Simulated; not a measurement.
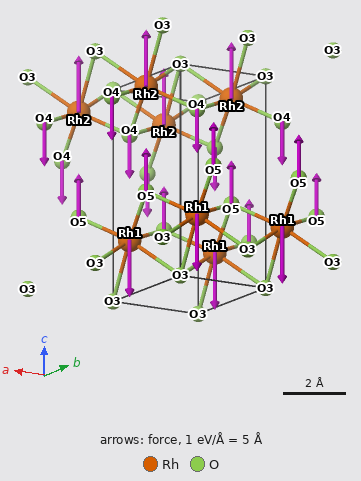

Starting geometry of crystalline Rh2O3 (built on the A-type La2O3 type) with the computed forces as purple arrows. A ball-and-stick model of the cell of the calculation, repeated 2 × 2 × 1 with one cell outlined, seen from a free direction.

All numbers below come from an electronic-structure code, DFT, r2SCAN+rVV10, plane waves, PAW. Settings: plane-wave cutoff 500 eV; k-point mesh 12 × 12 × 4; occupations fermi dirac; smearing width 0.03 eV; no spin polarisation; cell and atoms relaxed; force threshold 0.01 eV/Å; at most 120 steps.

Question: Is this structure relaxed? If not, where do the atoms go?

Answer: It isn't relaxed: the largest force vector, on Rh atoms, is 0.41 eV/Å. The final displacements have little in common with the starting forces (cosine between the two patterns 0.21). After 6 accepted moves (9 points after the start) the energy has fallen by 11.5 meV per atom. Largest force component: 0.41 eV/Å at the start, 0.00017 eV/Å at the end. The pressure goes from 1.05 to 0.00 GPa. The line search rejected the trial step at point 2 of the run, counted from 0. At 2 points the geometry stayed and the basis and grid were re-selected for the new cell (energy shift of 0.4 meV per atom at most each time). The largest moves relative to the cell, 0.12 Å, are those of O4 and O5. O4 goes along −c. By element the largest moves are O 0.12 Å, Rh 0.06 Å. The drawn cell changes as follows: a = b 2.936 → 2.972 Å (+1.2 %), c 7.682 → 7.115 Å (−7.4 %); the volume changes by −5.1 %. Among the contacts that change: Rh1–O3 2.224 → 2.209 Å, Rh1–O5 1.963 → 1.976 Å. The space group stays P-3m1 (No. 164). The run took 3.2 min on 2 threads of Intel(R) Xeon(R) Processor @ 2.50GHz (Skylake/Cascade Lake), on a shared host, peak memory 0.63 GiB.
